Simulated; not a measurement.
# MoSe2 (1T (CdI2) bulk type): the dielectric function from several functionals, part 2 of 2

Aim: the dielectric function of MoSe2 (1T (CdI2) bulk type) in the independent-particle picture, and how it depends on the functional. The runs, in order: optics with PBE on 6×6×4; optics with r2SCAN on 6×6×4.

Plane waves, PAW; no local fields, no excitons; no spin polarisation. Earlier steps stand in the parts before.

### Step 3. Optics, r2SCAN

input.yaml

```yaml
crystal:
  lattice:
    - [3.3028517917, 0.0, 0.0]
    - [-1.6514258959, 2.8603535566, 0.0]
    - [0.0, 0.0, 6.5200580396]
  atoms:
    - { symbol: Mo, position: [0.0, 0.0, 0.0] }
    - { symbol: Se, position: [0.3333333333, 0.6666666667, 0.2584225786] }
    - { symbol: Se, position: [0.6666666667, 0.3333333333, 0.7415774214] }
kpoints:
  mp_grid: { grid: [6, 6, 4] }
hamiltonian:
  xc: r2scan
scf:
  occupations: { method: fermi_dirac, width: 0.02 }
output:
  optics:
    e_range: [0, 12]
    de: 0.05
    sigma: 0.1
    bands: { spectra_wanted_up_to: 12 }
```

On the command line:

```bash
$ dft run input.yaml --threads 4 --pin off --max-ram 3686MiB --backend cpu --events-out ev --progress --plain --runs-dir out
```

Log:

```text
Warning: RAYON_NUM_THREADS=4 ignored (pool sized by the plan → 4); use --threads N
Engine: dft, aarch64-unknown-linux-gnu
Pseudopotentials: kind: paw
Pseudopotential: Mo, paw, valence charge 14, recommended cutoff 500 eV (meta_gga), Mo.paw
Pseudopotential: Se, paw, valence charge 16, recommended cutoff 500 eV (meta_gga), Se.paw
Functional definition: r2SCAN
  parameter k0 = 0.174
  parameter k1 = 0.065
  parameter a1 = 4.9479
  exchange = r2scan_x(k0 = k0, k1 = k1, a1 = a1)
  correlation = r2scan_c
Crystal: 3 atoms, lattice volume = 61.597 Å³
Basis set: ecut = 500 eV, 1535 PW (Γ), exchange–correlation on 100×100×192 points (64 copies of the dense FFT grid, shifted against one another)
Bands: 28, of which v1, the nominal top of the filled ones, is band 23 counted from 1 (22 counted from 0)
Symmetry: 12 space group operations
Space group: P-3m1 (ITA 164), of the structure as read, at distance tolerance 3.9e-5 Å
k-points: 24 of 144
Non-local potential: Mo, projectors of the file, l = 0: 3, l = 1: 2, l = 2: 2, l = 3: 1
Non-local potential: Se, projectors of the file, l = 0: 2, l = 1: 2, l = 2: 3, l = 3: 1
PAW form: soft (Blöchl's): semilocal exchange-correlation on the pseudo side does not see the compensation charge
PAW frozen core: Mo, regenerated for the run's functional (the file was generated under x = pbe(κ = 0.804, μ = 0.2195149727645171), c = pbe(β = 0.06672455060314922))
PAW frozen core: Se, regenerated for the run's functional (the file was generated under x = pbe(κ = 0.804, μ = 0.2195149727645171), c = pbe(β = 0.06672455060314922))
PAW one-centre angular grid: Mo, 590 points (default); XC on 160 Gauss nodes
PAW one-centre angular grid: Se, 590 points (default); XC on 160 Gauss nodes
Initial density: superposition of atomic densities (neutral atoms: chi_scale 0, normalization atom), corrected by the library's trained network
Initial wavefunctions: pseudopotential atomic-orbital guess
Functional: x = r2scan, c = r2scan; τ floored in thin density (d = 2e-4 eV/Å³)
SCF iter   1: F=—  HF=-15925.332131 eV  |F-HF|=—  |Δ(HF+E_count)|=         —  Δρ=1.36e-2  dr2=3.23e-1  dr2_τ=3.39e-2  ethr=1.77e-3  ⟨swp⟩=6.4  Hψ=2680  notcnv=0
preconditioner: auto → LDOS  [insulator: Δε(μ)=0.058 eV  Ē_g=8.967 eV  σ=0.020 eV  W_gap=0.55  n_scr=22 (ndim 8)  ℏωp=20.1 eV  f_vac=0.039  D(μ)=0.95/eV (n_scr^D=2)  ε∞_Penn≈6.0  β→1.0]
SCF iter   2: F=—  HF=-15925.402051 eV  |F-HF|=—  |Δ(HF+E_count)|=   6.99e-2  Δρ=1.79e-2  dr2=6.43e-1  dr2_τ=5.25e-2  ethr=7.03e-4  ⟨swp⟩=2.8  Hψ=1170  notcnv=0  defer=11
SCF iter   3: F=—  HF=-15925.326105 eV  |F-HF|=—  |Δ(HF+E_count)|=   7.59e-2  Δρ=3.81e-3  dr2=2.60e-2  dr2_τ=7.64e-5  ethr=7.03e-4  ⟨swp⟩=2.0  Hψ=858  notcnv=0  defer=11
SCF iter   4: F=—  HF=-15925.323104 eV  |F-HF|=—  |Δ(HF+E_count)|=   3.00e-3  Δρ=3.25e-4  dr2=1.34e-4  dr2_τ=4.75e-6  ethr=5.66e-5  ⟨swp⟩=2.0  Hψ=871  notcnv=0  defer=11
SCF iter   5: F=—  HF=-15925.323143 eV  |F-HF|=—  |Δ(HF+E_count)|=   3.85e-5  Δρ=9.75e-5  dr2=5.56e-6  dr2_τ=7.90e-7  ethr=2.91e-7  ⟨swp⟩=2.1  Hψ=889  notcnv=0  defer=11
SCF iter   6: F=—  HF=-15925.323145 eV  |F-HF|=—  |Δ(HF+E_count)|=   1.94e-6  Δρ=3.04e-5  dr2=5.75e-7  dr2_τ=7.30e-8  ethr=1.21e-8  ⟨swp⟩=2.0  Hψ=955  notcnv=0  defer=11
SCF iter   7: F=—  HF=-15925.323146 eV  |F-HF|=—  |Δ(HF+E_count)|=   1.78e-6  Δρ=7.57e-6  dr2=3.24e-8  dr2_τ=2.97e-9  ethr=1.25e-9  ⟨swp⟩=2.0  Hψ=1165  notcnv=0  defer=10
SCF iter   8: F=—  HF=-15925.323147 eV  |F-HF|=—  |Δ(HF+E_count)|=   7.35e-8  Δρ=1.57e-6  dr2=1.57e-9  dr2_τ=1.04e-10  ethr=7.04e-11  ⟨swp⟩=2.0  Hψ=942  notcnv=0  defer=10
SCF iter   9: F=—  HF=-15925.323147 eV  |F-HF|=—  |Δ(HF+E_count)|=   2.22e-9  Δρ=2.80e-7  dr2=6.77e-11  dr2_τ=6.15e-12  ethr=3.40e-12  ⟨swp⟩=2.0  Hψ=913  notcnv=0  defer=10
SCF iter  10: F=-15925.323147 eV  HF=-15925.323147 eV  |F-HF|=1.82e-12  |Δ(HF+E_count)|=  8.37e-11  Δρ=5.53e-8  dr2=2.24e-12  dr2_τ=3.51e-13  ethr=1.00e-12  ⟨swp⟩=5.1  Hψ=1665  notcnv=0
SCF 1 converged in 10 iterations: F = -15925.323147 eV  dr2 = 2.24e-12
NSCF: frozen V_eff on 24 k-points
Optics k sum: 0 of 24 k-points
[...]
output.optics: what the bands over the 45 summed would add to eps1, eps2 and the energy-loss function is held between a lower and an upper bound (6 Lanczos steps). eps1, eps2 and their loss function (loss_summed_bands) are given on every row as the summed bands alone make them. Along an axis, on a row where the two bounds hold the loss function to about 1 % of the greater of itself and 0.5 % of |1/eps|, its cell (loss_completed) is given, with the completed eps1 and eps2 that it is formed of (a cell that is left empty reads nan in the table and null in the record). The two bounds hold it so along every axis on all 240 rows up to 12.000 eV. The run works to bound the rows up to 12.000 eV and no higher ones: a peak of the loss function over that energy may be left empty with no warning. To have the run work for it, set output.optics.bands.spectra_wanted_up_to to a higher energy. perfect_screening_sum, loss_f_sum_n_eff and, beside carriers, perfect_screening_limit are those of loss_summed_bands: over the bounded function the two sums would run over rows that are not all bounded, and lack what the bands left out lay past the top of the energy grid. Bounded is said of the bands left out alone, which are those that the basis at basis.ecutwfc holds: it says nothing of that cutoff, of the k-point mesh, of what the sum inside its cells errs by (eps2_relative_error), of the factors of all_electron_strengths, nor of how far the SCF is converged. The bands left out are taken at the k-points, and what their mean over the points' cells stands off that by is in neither bound: the run's estimate of it, which the test of a row counts in, is 0.06 % of |eps| at the most among the values given; where the mean stood off by over 0.5 % the points' spread read 0.1 to 3 times that
SCF converged after 10 iterations
Free energy (F): -15925.323147 eV
Harris-Foulkes:  -15925.323147 eV  (|F-HF|=1.82e-12)
Internal energy: -15925.321580 eV  (E = F + TS)
E sigma→0 (E₀):  -15925.322363 eV
Entropy (-TS):   -0.001566 eV (-0.522 meV/atom)
Fermi energy:    12.523121 eV
--- Per-component energies (eV) ---
  E_band       = -866.716462
  E_kinetic    = 678.262098
  E_local      = -5922.112775  (includes V_loc(G=0)·N_el)
  E_nonlocal   = -1046.801789
  E_hartree    = 2798.218644
  E_xc         = -375.370239
  E_vxc        = -467.970736  (∫ρ·V_xc dr)
  E_paw        = -7067.858491  (= ΣΔE_a)
  E_vpaw       = 268.212769  (= ΣTr[D̂ρ^β])
  E_aug_tail   = -0.000408  (compensation charges beyond the density's cutoff)
  E_vtau       = 27.257159  (kinetic-family band-sum trace: ∫τ·v_τ [+ j·A + Jᵃ·Aᵃ] dr)
  E_ewald      = -4985.907876
  E_core_change = -3.750744  (= ΣΔE_core)
  E_smearing   = -0.001566  (= −TS)
  E_closure    = 0.000000  (closes the sum)
  Σ components = -15925.323147   (vs F -15925.323147, Δ=0.00e0)
--- Band table (eV; the first three rows and the last of 24) ---
  k-point 0: bands = ["-51.2159", "-36.6723", "-36.6723", "-36.6720", "-36.6720", "-36.6333", "-36.6333", "-36.6331", "-36.6331", "-36.6161", "-36.6155", "-24.5618", "-24.4817", "-24.4817", "-3.3449", "-2.0482", "5.4401", "8.9746", "8.9746", "10.7054", "10.8931", "11.5548", "11.5548", "12.7804", "12.7804", "15.7167", "15.7167", "18.5631"]
  k-point 1: bands = ["-51.2159", "-36.6723", "-36.6723", "-36.6720", "-36.6720", "-36.6333", "-36.6333", "-36.6331", "-36.6331", "-36.6160", "-36.6155", "-24.5618", "-24.4817", "-24.4817", "-3.2275", "-2.2303", "5.8841", "8.9841", "8.9841", "9.3338", "11.5518", "11.5518", "11.7313", "12.7106", "12.7106", "15.8399", "15.8399", "18.9851"]
  k-point 2: bands = ["-51.2159", "-36.6723", "-36.6723", "-36.6719", "-36.6719", "-36.6333", "-36.6333", "-36.6331", "-36.6331", "-36.6158", "-36.6158", "-24.5618", "-24.4817", "-24.4817", "-3.0495", "-2.4703", "6.5728", "8.2839", "8.9938", "8.9938", "11.5488", "11.5488", "12.0070", "12.6443", "12.6443", "15.9618", "15.9618", "19.2177"]
  k-point 23: bands = ["-51.1881", "-36.6702", "-36.6692", "-36.6692", "-36.6690", "-36.6350", "-36.6347", "-36.6347", "-36.6330", "-36.6132", "-36.6132", "-24.6682", "-24.6682", "-24.4926", "-1.0775", "-1.0775", "6.8431", "6.8431", "7.0142", "8.1963", "8.5145", "8.5145", "12.5442", "12.5442", "13.2561", "16.0253", "16.0253", "19.8851"]
```

Wall time 1.8 min (4 threads of Arm Neoverse V2, shared host); peak memory 1 GiB.

From the head of optics.tsv:

```
# eps2_relative_error = 0.0015
# drude_weight_relative_error = 0.0075
# drude_damping_ev = 0e0
# drude_plasma_energy_squared_ev2(xx yy zz xy xz yz) = 10.563748 10.563748 3.934464 -0.000000 -0.000000 -0.000000
# drude_plasma_energy_ev(xx yy zz) = 3.250192 3.250192 1.983548
# f_sum_n_eff(xx yy zz) = 23.241334 23.241334 23.401159 of n_electrons = 46.000000
# n_bands = 45
# n_bands_set_by = photon_energy
# valid_up_to_ev = 20.764232
```

The dielectric function from optics.tsv (yy equals xx), one row in 6 (narrow peaks fall between the rows):

```csv
E (eV),ε₂ xx,ε₂ zz,ε₁ xx,ε₁ zz
0.05,38.21,3.39,-4093.30,-1549.10
0.35,29.25,5.50,-72.83,-16.11
0.65,18.05,5.85,4.08,5.02
0.95,23.99,5.71,16.36,8.53
1.25,42.74,8.12,16.84,9.62
1.55,28.74,5.09,-8.06,5.96
1.85,18.18,3.98,-5.18,8.00
2.15,14.61,3.76,-3.06,9.32
2.45,9.38,4.11,-4.05,9.21
2.75,6.37,3.58,0.64,9.93
3.05,7.54,4.01,4.36,11.14
3.35,9.31,4.46,3.41,12.53
3.65,7.99,6.84,3.01,14.62
3.95,8.57,13.93,4.94,15.87
4.25,11.96,15.50,3.45,9.03
4.55,11.76,16.34,1.86,4.90
4.85,9.50,11.58,-0.35,1.14
5.15,9.09,10.37,1.78,2.78
5.45,11.04,11.28,-0.29,2.11
5.75,8.90,10.30,-4.29,-1.17
6.05,5.88,6.20,-3.30,-0.73
6.35,4.85,5.77,-2.10,1.33
6.65,5.00,6.82,-1.69,2.71
6.95,3.81,6.38,-1.76,1.08
7.25,3.51,6.55,-0.50,3.08
7.55,3.92,7.56,-0.49,1.75
7.85,3.69,7.65,-0.63,1.23
8.15,3.05,6.80,-0.60,0.50
8.45,2.56,6.68,-0.03,0.84
8.75,2.60,6.89,0.96,0.99
9.05,3.35,7.77,1.56,0.83
9.35,4.12,8.39,0.91,-0.47
9.65,3.72,8.03,0.45,-1.97
9.95,3.38,6.22,0.85,-3.10
10.25,3.92,5.35,1.53,-1.96
10.55,4.92,5.86,1.12,-3.02
10.85,5.03,4.35,0.31,-3.21
11.15,4.84,3.33,-0.01,-3.00
11.45,5.31,2.98,-0.81,-1.94
11.75,4.64,3.60,-1.63,-1.69
```

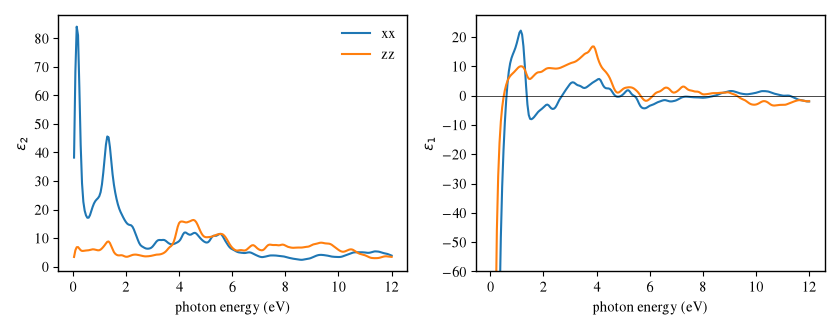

Imaginary (left) and real part (right) of the dielectric function. The free carriers drive ε₁ far below the frame at low energy.

Tallest peaks of ε₂ (mean of the periodic axes): 58.3 at 0.15 eV, 33.3 at 1.30 eV, 13.3 at 4.55 eV. The bands are partly filled, so the low end hangs on the mesh and the damping.

### Step 4. Comparison

```csv
level,mesh,tallest peak of ε₂,time
PBE,6×6×4,60.6 at 0.15 eV,92 s
r2SCAN,6×6×4,58.3 at 0.15 eV,1.8 min
```

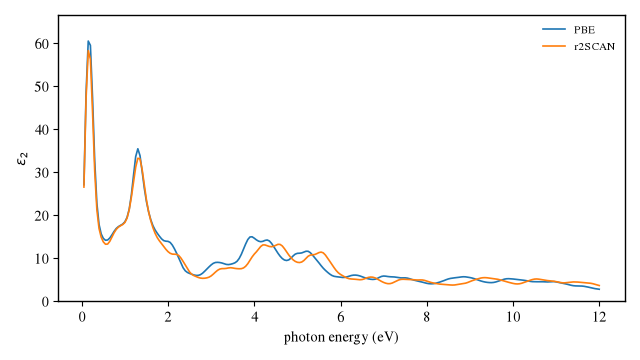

ε₂ by level, mean of the periodic axes.

### Step 5. Summary of results

This closing draws on all 2 parts.

```
                  quantity            value
   tallest peak of ε₂, PBE  60.6 at 0.15 eV
tallest peak of ε₂, r2SCAN  58.3 at 0.15 eV
```

**Reading.** The bands overlap (by 0.7 eV on the mesh), so no ε∞ is quoted there; free carriers add a Drude term, which without damping shows in ε₁ alone. For such bands the peaks and the Drude weight on a 6×6×4 mesh aren't converged.
